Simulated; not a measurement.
HgF2

The calculation's input:

```
crystal:
  lattice:
    - [0.0, 2.912011913, 2.6554188586]
    - [2.912011913, 0.0, 2.6554188586]
    - [2.912011913, 2.912011913, 0.0]
  atoms:
    - { symbol: Hg, position: [0.0, 0.0, 0.0] }
    - { symbol: F, position: [0.25, 0.25, 0.25] }
    - { symbol: F, position: [0.75, 0.75, 0.75] }
kpoints:
  mp_grid: { grid: [8, 8, 8] }
  band_path:
    path:
      - [0.0, 0.0, 0.0]
      - [0.5, 0.0, 0.5]
      - [0.625, 0.25, 0.625]
      - [0.375, 0.375, 0.75]
      - [0.5, 0.5, 0.5]
      - [0.5, 0.25, 0.75]
    npoints: 1
hamiltonian:
  xc: pbe
scf:
  occupations: { method: fermi_dirac, width: 0.02 }
  n_extra_bands: 4
output:
  forces: true
  stress: true
  eigenvalues: true
  write_density: true
  write_potential: true
  elf: true
  volumetric_format: npy
```

Run with:

```sh
dft run input.yaml --threads 2 --pin off --max-ram 2211MiB --backend cpu --events-out ev --progress --plain --runs-dir out
```

Below, planes, directions and counts refer to the conventional cell (a = 4.12 Å, b = 4.12 Å, c = 5.31 Å, α = 90.00°, β = 90.00°, γ = 90.00°).

Space group I4/mmm; started from the fluorite prototype, which need not be the ambient phase; changed on purpose from its base cell (epitaxial xy strain +5.0%).

Computed with DFT, PBE, plane waves, PAW.

Core electrons are frozen (PAW), and the valence fields are smoothed inside the atomic spheres.

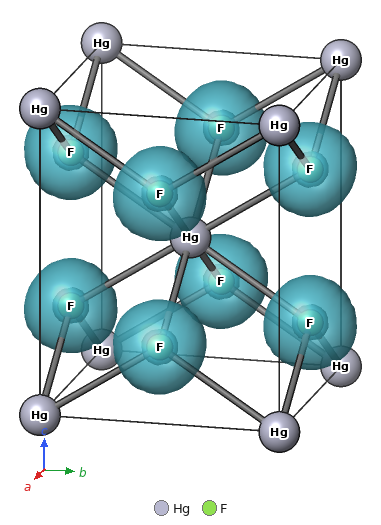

Figure 1. Isosurface of the electron localisation function at 0.7 (cyan), seen slightly off an axis. Only the valence region is drawn (cores and ρ < 0.01 e/Å³ removed). Sticks mark near contacts.

Question: Identify the bonds, lone pairs and shells in this picture.

Answer: The surface consists of four regions wrapped around F (the valence shell of each), counted in one cell of 6 atoms. Any copies at cell faces, edges or corners count once. Along the contacts the grid gives the following. Hg–F (2.45 Å): the ELF is about 0.10 at the midpoint; no shared electron pair shows on this line.

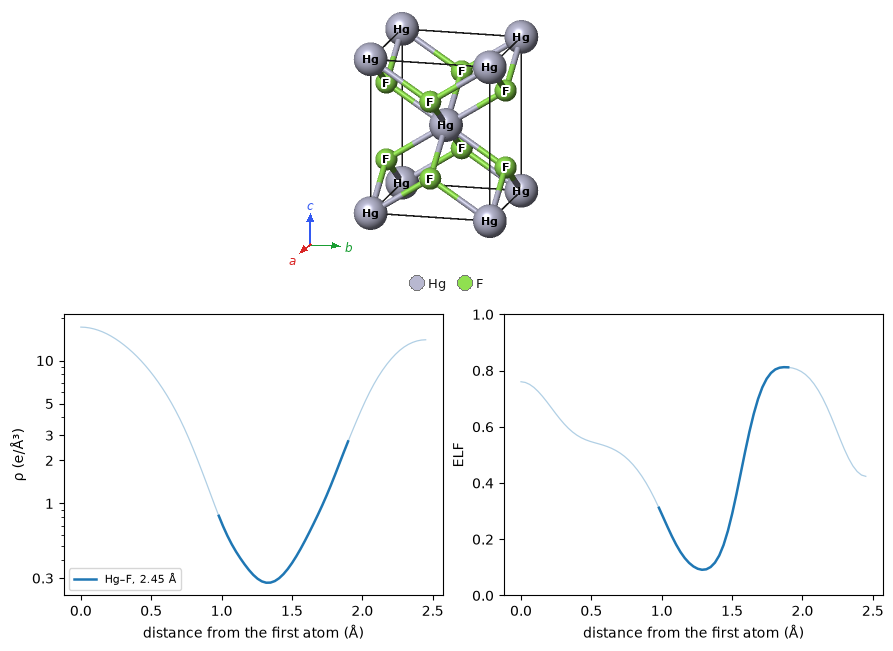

Figure 2. Valence pseudo-density and electron localisation function along straight lines between neighbouring atoms. Thin, pale parts lie inside the atomic spheres. The structure is drawn too.

Question: What can be read from the curves?

Answer: Hg–F (2.45 Å): ρ is about 0.32 e/Å³ halfway; the ELF is about 0.10 at the midpoint: no localised pair shows between them.

Question: Does the calculation make it a metal, or give it a gap?

Answer: It is gapped, with a Kohn–Sham gap of 0.84 eV on the k-point mesh (the band edges may lie off the mesh, which would make the gap smaller).

Timing: the PBE single point behind this (3 atoms in its input) took 3.5 s (wall time) on 2 threads (processor not recorded). The program was a development build.
